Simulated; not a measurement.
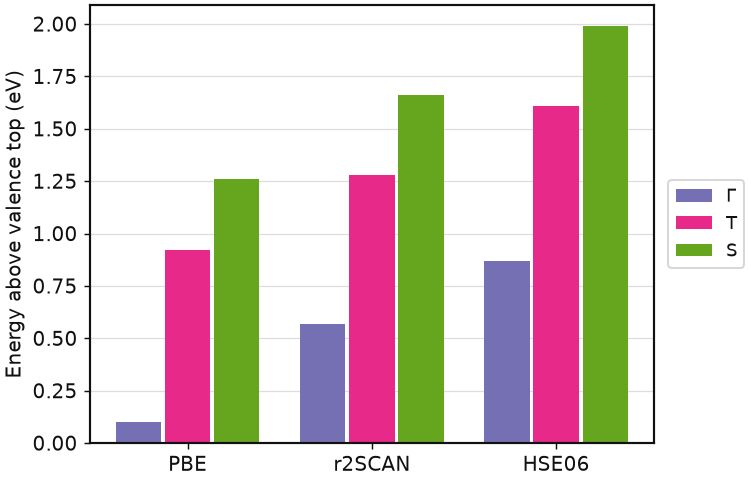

Lowest conduction level at each named k point, counted from the valence-band top at Γ, by several methods on one cell of AlIn3As4 (ordered alloy on zincblende lattice), space group Amm2 (No. 38), 8 atoms in the primitive cell, relaxed with r2SCAN; a = 4.24 Å, b = 7.35 Å, c = 7.35 Å, α = 70.55°, β = 90.00°, γ = 90.00°. All runs are without spin-orbit coupling and carry no moments. In reduced coordinates of the cell that was run, T is (−0.5, −0.5, −0.5) and S is (0, 0, −0.5).

Q: Does HSE06 shift these levels rigidly from PBE?

A: The shifts are +0.77 eV at Γ, +0.69 eV at T and +0.73 eV at S, and at points that aren't plotted +0.69 eV (Y), +0.77 eV (Z), +0.67 eV (R), +0.70 eV (X) and +0.65 eV (A): over the named points that both runs hold, a spread of 0.12 eV on a mean of 0.71 eV, so one shift describes them only roughly.

Q: How do the methods rank at Γ?

A: From low to high: PBE 0.10, r2SCAN 0.57, HSE06 0.87 eV.

Q: Do the methods agree on which of these conduction levels is lowest?

A: Yes: all put it at Γ.

```
method  program  Γ (eV)  T (eV)  S (eV)
   PBE  unnamed    0.10    0.92    1.26
r2SCAN  unnamed    0.57    1.28    1.66
 HSE06  unnamed    0.87    1.61    1.99
```

Settings. PBE: built-in PAW set, 6×4×4 k mesh, 420 eV cutoff, Fermi-Dirac smearing of 0.02 eV. r2SCAN: built-in PAW set, 6×4×4 k mesh, 500 eV cutoff, Fermi-Dirac smearing of 0.02 eV. HSE06: built-in PAW set, 4×2×2 k mesh, 420 eV cutoff, Fermi-Dirac smearing of 0.02 eV.

Spin-orbit coupling is left out, which matters for In and As. The cell was built by a generator and needn't be a form met in nature. LDA, GGA and most meta-GGA functionals understate gaps. r2SCAN and HSE06: the PAW data sets were made with another functional. HSE06: the k mesh is coarse, so the values aren't converged, least of all with exact exchange. In reduced coordinates of the cell that was run, Y is (0, −0.5, −0.5), Z is (−0.5, 0, 0), R is (−0.5, 0, −0.5), X is (0, 0.375, −0.375) and A is (−0.5, 0.375, −0.375).

Wall times with 8 atoms in the input: r2SCAN single point, 21 s; PBE band structure, 22 s; HSE06 single point, 1.7 min. They ran on 4 threads of Arm Neoverse V2. Launch command: `dft run input.yaml --threads 4 --pin off --max-ram 6451MiB --backend cpu --events-out ev --progress --plain --runs-dir out`. This isn't a like-for-like benchmark. The hosts were shared, and the program was a development build.
